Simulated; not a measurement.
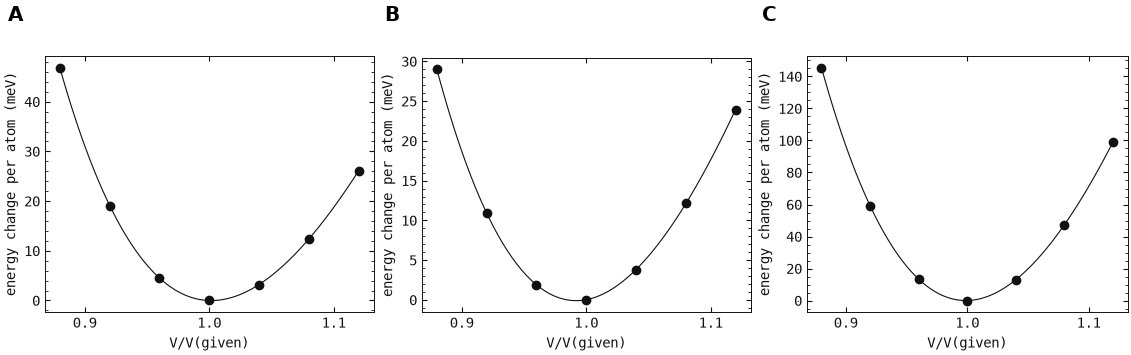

Each panel shows the energy change per atom against V/V(given) for one of these solids: Ag, Fd-3m (No. 227), 32.4 Å³/atom; Cr, P6/mmm (No. 191), 12.3 Å³/atom; Yb, P6/mmm (No. 191), 37.2 Å³/atom.

Calculation: plane-wave DFT, scalar-relativistic PAW made under PBE with cores redone for the functional, no dispersion; the given relaxed cell is scaled uniformly, energy at zero smearing counts from the unscaled cell, pressure at the given Fermi-Dirac smearing is positive in compression. Level: BLYP, no spin polarisation.

Q: Match the panels to the solids.

A: A is Ag (energy change per atom from 0.00 meV to 46.84 meV, V0 32.45 Å³/atom, B0 23.6 GPa); B is Yb (energy change per atom from 0.00 meV to 28.99 meV, V0 36.86 Å³/atom, B0 15.8 GPa); C is Cr (energy change per atom from 0 meV to 145 meV, V0 12.24 Å³/atom, B0 215 GPa).

For Cr, limits of the calculation: held non-magnetic: a magnetic state may lie lower.

Time and hardware: 21 timed runs behind this (BLYP equation of state; inputs of 2 to 3 atoms) needed 1.1 to 24 s of wall time each (median 2.9 s), on 2 threads of Arm Neoverse V2 or Intel Xeon Platinum 8259CL (Skylake/Cascade Lake), where recorded. Some hosts were shared, and the program was a development build.
